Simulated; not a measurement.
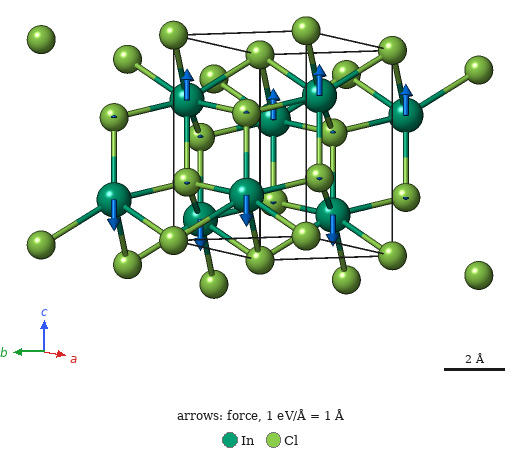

Starting geometry of a crystal of In2Cl3 (built on the A-type sesquioxide_164 type) (coarse preliminary run) with the computed forces as blue arrows. The picture is a ball-and-stick view of the cell of the calculation, repeated 2 × 2 × 1 with one cell outlined, seen from a free direction.

Case: A-type sesquioxide type (P-3m1, No. 164).

Theory: DFT PBE, scalar-relativistic, plane waves, PAW. (plane-wave cutoff 420 eV; k-point mesh 6 × 6 × 4; occupations gaussian; smearing width 0.1 eV; no spin polarisation; cell and atoms relaxed; force threshold 0.04 eV/Å; at most 70 steps)

> Is this structure relaxed? If not, where do the atoms go?

It isn't relaxed: the largest force vector, on In atoms, is 1.09 eV/Å. The atoms end up moving mostly along the starting forces (cosine between the two patterns 0.94). The largest moves relative to the cell, 0.31 Å, are those of In atoms. Largest moves by element: In 0.31 Å, Cl 0.14 Å. The volume changes by +21.2 %, with a = b 4.507 → 4.609 Å (+2.3 %), c 7.012 → 8.125 Å (+15.9 %). Near-neighbour distances that change, for instance: Cl–In 2.805 → 3.700 Å, Cl–In 2.714 → 2.864 Å, Cl–In 3.118 → 3.149 Å. Near contacts open: Cl–In (2.80 → 3.70 Å). Bond angles that change, for instance: In–Cl–In 112.3° → 107.2°, Cl–In–Cl 112.3° → 107.2°. The space group stays P-3m1 (No. 164). Over 7 accepted moves (9 points after the start) the energy falls by 0.639 eV per cell of the calculation. Largest force component: 1.1 eV/Å at the start, 0.012 eV/Å at the end. Pressure: 7.80 GPa at the start and 0.16 GPa at the end. The line search rejected the trial step at point 7 of the run, counted from 0. At 1 point the geometry stayed and the basis and grid were re-selected for the new cell (energy shift of 9.2 meV per cell of the calculation at most each time).

Limits of the set-up: an odd number of electrons was run without spin polarisation, which fails if the electron would localise.

Timing: the PBE cell relaxation behind this (5 atoms in its input) needed 46 s of wall time on one thread of AMD EPYC 7B13 (Zen 3), with a peak memory of 0.49 GiB. Launch command: `dft run input.yaml --threads 1 --pin off --max-ram 2560MiB --backend cpu --events-out ev --progress --plain --runs-dir out`. The host was shared with other jobs. The program was a development build.
